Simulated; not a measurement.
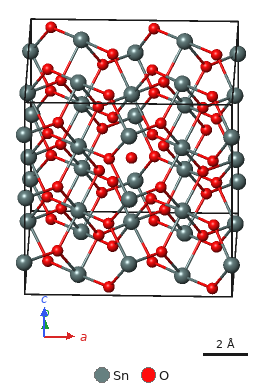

A defect cell of composition Sn23O49 (cell charge −1), before the relaxation. The picture is a ball-and-stick view of the cell of the calculation (origin shifted), seen from a free direction.

Computed with DFT, PBEsol, PAW, plane waves.

(plane-wave cutoff 420 eV; k-point mesh 1 × 1 × 1; mesh shifted by (0.25, 0.25, 0.25); collinear spin; atoms relaxed in a fixed cell; force threshold 0.03 eV/Å; at most 80 steps)

```
CELL_PARAMETERS angstrom
9.53809 0.00000 0.00000
0.00000 9.53809 0.00000
0.00000 0.00000 9.63630
ATOMIC_POSITIONS crystal
Sn 0.99576 0.00044 0.99952
Sn 0.00372 0.00216 0.33533
Sn 0.99596 0.99862 0.66616
Sn 0.99922 0.50080 0.99710
Sn 0.00237 0.50026 0.33166
Sn 0.99732 0.50099 0.66507
Sn 0.50077 0.00244 0.99711
Sn 0.50290 0.00011 0.33513
Sn 0.50133 0.00206 0.66387
Sn 0.49808 0.49996 0.00226
Sn 0.49878 0.50043 0.66446
Sn 0.25056 0.25131 0.16526
Sn 0.25030 0.25173 0.49828
Sn 0.24954 0.25137 0.83125
Sn 0.25208 0.75073 0.16826
Sn 0.25088 0.75141 0.50021
Sn 0.24854 0.75366 0.83525
Sn 0.75215 0.25428 0.16894
Sn 0.74955 0.25280 0.49749
Sn 0.75107 0.25192 0.83101
Sn 0.74729 0.75050 0.16995
Sn 0.74912 0.75168 0.50255
Sn 0.74699 0.75406 0.83386
O 0.49833 0.49959 0.33417
O 0.15217 0.15224 0.99711
O 0.15247 0.15026 0.33099
O 0.15509 0.15127 0.66554
O 0.15419 0.65346 0.99938
O 0.15246 0.65418 0.33413
O 0.15363 0.65614 0.66541
O 0.65369 0.15331 0.99730
O 0.65034 0.15255 0.33435
O 0.65053 0.15155 0.66796
O 0.65407 0.65057 0.00110
O 0.64872 0.65553 0.33289
O 0.64934 0.65099 0.66590
O 0.34534 0.34702 0.99589
O 0.34722 0.34970 0.33138
O 0.34319 0.34354 0.66596
O 0.34423 0.84966 0.99982
O 0.34695 0.84887 0.33369
O 0.34912 0.85035 0.66658
O 0.84690 0.34890 0.99951
O 0.84752 0.34703 0.33471
O 0.84729 0.34961 0.66595
O 0.84898 0.84746 0.00151
O 0.84816 0.85038 0.33187
O 0.84808 0.84378 0.66453
O 0.09460 0.40645 0.16700
O 0.09791 0.40448 0.49803
O 0.09833 0.39912 0.83479
O 0.09900 0.90346 0.16661
O 0.09595 0.90602 0.50120
O 0.09836 0.90421 0.83358
O 0.59559 0.40148 0.16509
O 0.60240 0.40101 0.50031
O 0.60135 0.40299 0.83561
O 0.59757 0.90292 0.16779
O 0.59498 0.90538 0.49752
O 0.59480 0.90352 0.83338
O 0.40009 0.09783 0.16603
O 0.40251 0.09774 0.50330
O 0.40176 0.09645 0.83613
O 0.40529 0.59468 0.16765
O 0.40558 0.59948 0.50066
O 0.40461 0.59713 0.83102
O 0.90759 0.09430 0.16594
O 0.90363 0.09524 0.49916
O 0.90073 0.09570 0.83507
O 0.90507 0.59896 0.16760
O 0.90512 0.59728 0.50101
O 0.90572 0.59739 0.83413
```

Question: Where does the relaxation end?

Answer: O24 moves most: 0.78 Å along [−2 0 1]. By element the largest moves are O 0.78 Å, Sn 0.18 Å. The lattice vectors keep their values. Some distances before and after: O24–O65 2.065 → 1.373 Å, O24–O38 2.030 → 1.422 Å, Sn12–O38 2.072 → 2.310 Å, Sn11–O65 2.043 → 2.277 Å. New near contacts form, among them: O24–O38 (2.03 → 1.42 Å), O24–O65 (2.07 → 1.37 Å). Among the angles between lasting bonds that change: O39–Sn11–O65 91.6° → 77.9°, Sn10–O64–Sn15 128.6° → 139.7°, O55–Sn10–O64 78.5° → 89.2°. After 14 geometry steps the energy has fallen by 2.657 eV per cell of the calculation. The largest force component goes from 1.4 to 0.016 eV/Å. The run took 29 s on 1 × NVIDIA GB300 Max-Q with 8 threads of Arm Neoverse-V2, peak memory 2.1 GiB.

After the run, drawn alike:

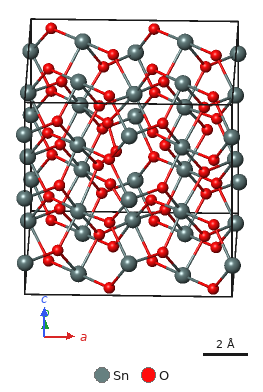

Limits of the set-up: the cell is charged, on a uniform background, and energies carry no finite-size correction.
